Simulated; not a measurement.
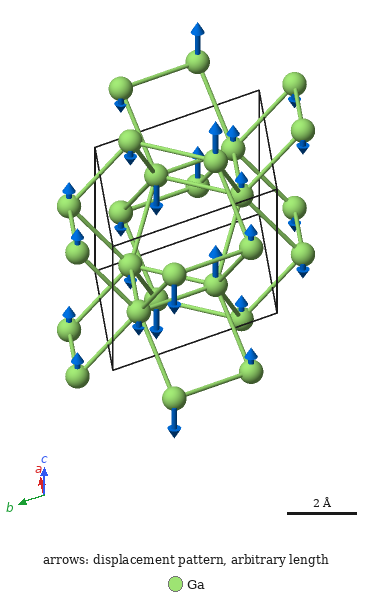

One vibrational mode of solid Ga (a generated structure) at the zone centre. The blue arrows are the displacements of the atoms (eigenvector over the root of the mass), of arbitrary overall length and sign. A ball-and-stick model of the cell of the calculation, seen from a free direction.

Level of theory: DFT PBE, scalar-relativistic, plane waves, PAW. (plane-wave cutoff 420 eV; k-point mesh 6 × 6 × 10; occupations fermi dirac; smearing width 0.15 eV; no spin polarisation)

The frequencies depend somewhat on the k-mesh and the smearing.

### Describe the mode and give its frequency.

This is the E₁g mode (doubly degenerate; one member of the set is drawn) at 66 cm⁻¹, optical level 3 of 10, counted from below (1 lower level is imaginary, so the structure is unstable), Raman-active by symmetry. All motion is along c; atoms of one kind move against one another, with no net shift of their sublattice.

The PBE phonon run behind this took 7.4 min of wall time on one thread of Arm Neoverse V1, with a peak memory of 1.7 GiB. The host was shared, so the time is rough. The program was a development build.
